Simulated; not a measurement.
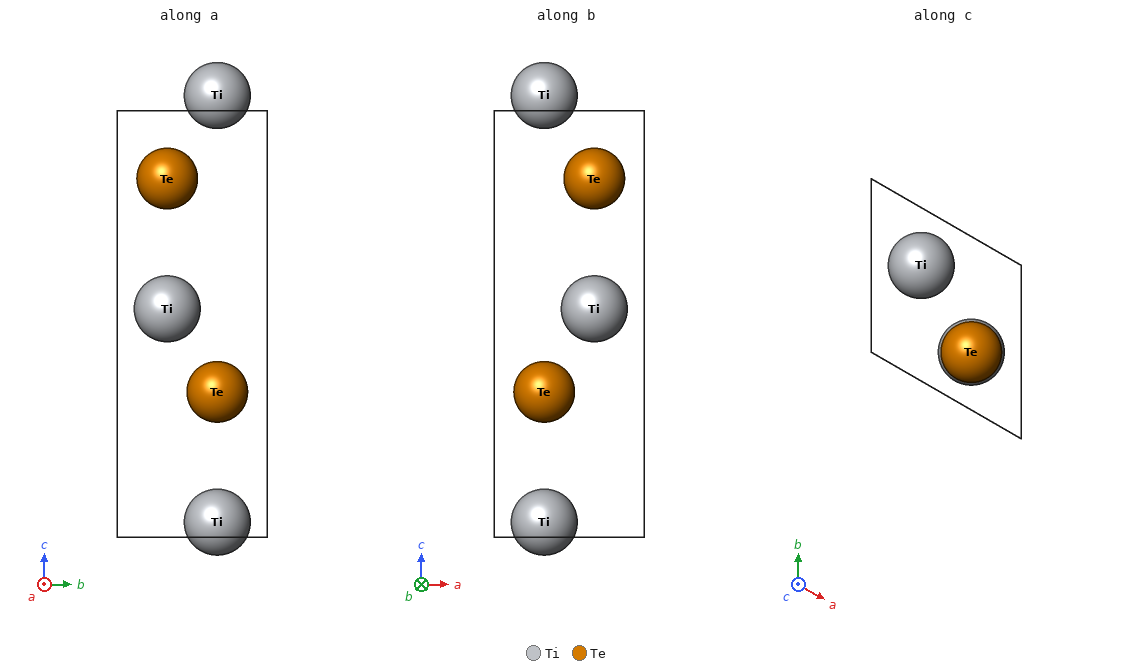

Spheres-only representation of a periodic structure, projected along the a axis, along the b axis and along the c axis. Lines trace the edges of the conventional unit cell.

Lattice parameters: a = 3.633 Å, b = 3.633 Å, c = 8.936 Å, α = 90.00°, β = 90.00°, γ = 120.00°. Put a along x and b in the xy plane.

> From the views, write a POSCAR file, with free fractional coordinates to two decimals.

```
Ti Te
1.0
     3.633    0.000    0.000
    -1.816    3.146    0.000
     0.000    0.000    8.936
Ti Te
2 2
Direct
  0.3333 0.6667 0.04
  0.6667 0.3333 0.54
  0.3333 0.6667 0.34
  0.6667 0.3333 0.84
```

Its origin is a structure type filled with these elements by a generator (whether the compound takes this form wasn't checked). Earlier steps of the study may have refined or changed the cell and positions. It went into a calculation with the program.

Run time: the run behind this (4 atoms in its input) needed 62 s of wall time on one thread (processor not recorded). Command: `dft run input.yaml --threads 1 --pin off --max-ram 3072MiB --backend cpu --events-out ev --progress --plain --runs-dir out`. The program was a development build.
